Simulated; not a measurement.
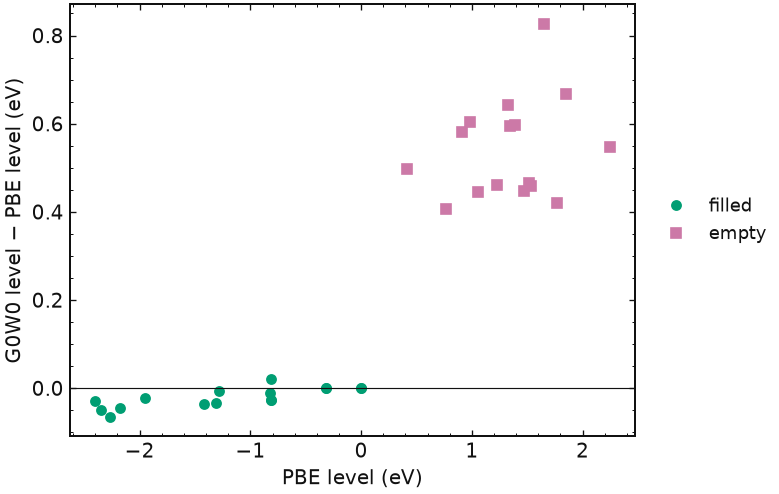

Change of each level from PBE to G0W0 against its PBE energy, both sets counted from their own valence top.

System: GeSi (ordered alloy on diamond lattice), space group R-3m, 4 atoms in the primitive cell, relaxed with r2SCAN; a = 3.924 Å, c = 19.201 Å (hexagonal axes). Starting point: PBE, built-in PAW set, no spin polarisation, no spin-orbit coupling, 4×4×4 k mesh, 420 eV cutoff, fixed occupations. Many-body step: G0W0 with empty bands 254, screening cutoff 120 eV and frequency treatment contour deformation.

**By how much does the gap open?**

Over the k points that were corrected, the smallest gap goes from 0.41 eV in PBE (Γ to F) to 0.91 eV in G0W0 (Γ to F), a change of +0.50 eV (+121 %).

**Is the correction a rigid shift of the empty levels?**

Counted from the valence top, the lowest empty level moves by +0.59 eV at Γ, +0.50 eV at F and +0.64 eV at Z; over the 8 points that were corrected the shifts run from +0.45 to +0.64 eV: a spread of 0.19 eV on a mean of 0.53 eV, so one scissor shift doesn't describe this level. Only two empty levels a point were corrected, so a higher one could drop under them.

**What are the quasiparticle weights at the band edges?**

The quasiparticle weight (renormalisation factor) lies between 0.75 and 0.78 for the top filled and first empty levels.

| k point | PBE direct gap (eV) | G0W0 direct gap (eV) |
| --- | --- | --- |
| Γ | 0.91 | 1.50 |
| F | 1.69 | 2.20 |
| Z | 2.15 | 2.82 |

The k mesh is coarse (spacing up to 0.47 Å⁻¹), so the values aren't converged. The GW screening of so narrow a gap isn't settled on this k mesh. Spin-orbit coupling is left out, which matters for Ge. The cell was built by a generator and needn't be a form met in nature. Bands, cutoffs and mesh are finite, so these values aren't at the basis limit.

The run behind this (4 atoms in its input) needed 2.8 min of wall time on 2 threads of Arm Neoverse V1. Command: `dft run input.yaml --threads 2 --pin off --max-ram 2211MiB --backend cpu --events-out ev --progress --plain --runs-dir out`. The host was shared, so the time is rough. The program was a development build.
